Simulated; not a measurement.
System Ag2F (space group P-4m2, No. 115); source of the atomic positions: the end point of a relaxation at fixed volume with DFT PBE, scalar-relativistic, plane waves, PAW; the starting structure was generated, so it need not be a known form of this composition.

```xyz
3
Lattice="2.8929 0.0000 0.0000 0.0000 2.8929 0.0000 0.0000 0.0000 5.6329" Properties=species:S:1:pos:R:3 pbc="T T T"
Ag    1.4464    0.0000    3.8063
Ag    0.0000    1.4464    1.8266
F     0.0000    0.0000    0.0000
```

Bonds are taken as Ag–F below 2.6 Å. Simplification: prune 0- and 1-connected atoms, fold 2-connected ones into links.

Derive the underlying net.

The result is a uninodal 4-connected, two-periodic (layers) net: F is a 4-connected node. Ag becomes part of the edges. It is the sql net, known from the square lattice. The layers lie parallel to (001).

```tsv
node	links	point symbol	coordination sequence
F	4	4⁴·6²	4 8 12 16 20 24 28 32 36 40
```

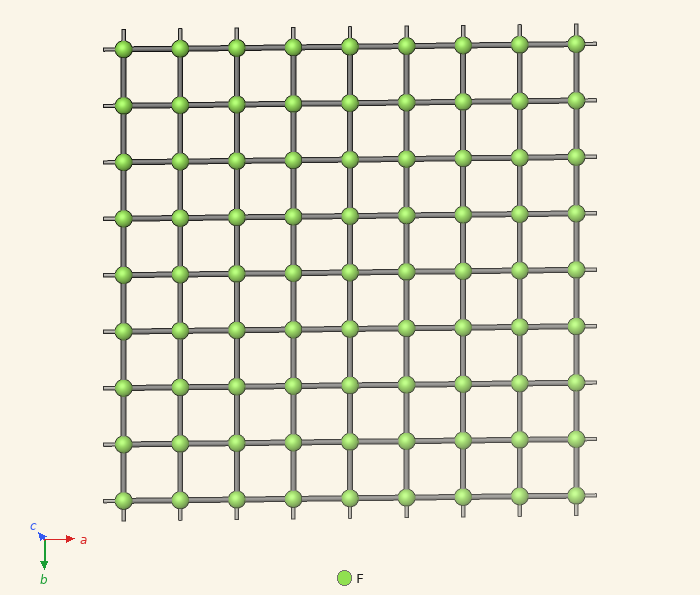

Nodes are coloured by element. One layer is drawn. Edges to nodes outside the piece are drawn as stubs.

Cost: the PBE fixed-volume relaxation behind this (3 atoms in its input) took 86 s of wall time on one thread of Intel Xeon Platinum 8375C (Ice Lake), with a peak memory of 0.59 GiB. The host was shared, and the program was a development build.
